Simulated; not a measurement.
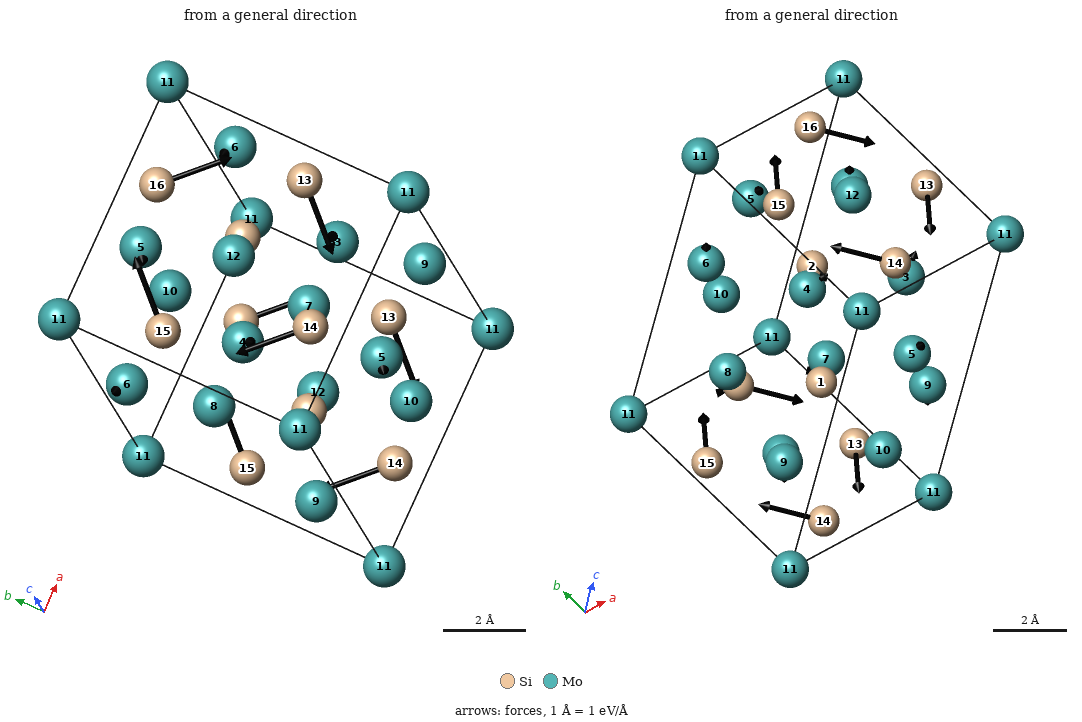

We look at a spheres-only model of the crystal from two general directions. The edges of the simulation cell are marked. The arrows are the computed forces on the atoms.

System: Si$_{3}$Mo$_{5}$. Run with DFT, PAW plane waves, r2SCAN and these settings: a kinetic-energy cutoff of 500 eV, k-point mesh 6×6×6, Fermi-Dirac smearing of 0.1 eV, no spin polarisation.

### Is the structure at rest?

No. The atoms still feel forces of up to about 1.6 eV/Å, far above a usual threshold of 0.01 to 0.03 eV/Å.

### Where does the largest force act?

Si13, Si14, Si15 and Si16, about 1.6 eV/Å.

The model is a generated cell, made by putting these elements into a known structure type (the compound may or may not exist in this form); its atoms and cell weren't optimised. An electronic-structure calculation with the program was run on it.

Timing: the run behind this (16 atoms in its input) took 5.7 min (wall time) on one thread (processor not recorded). Command: `dft run input.yaml --threads 1 --pin off --max-ram 2560MiB --backend cpu --events-out ev --progress --plain --runs-dir out`. The program was a development build.
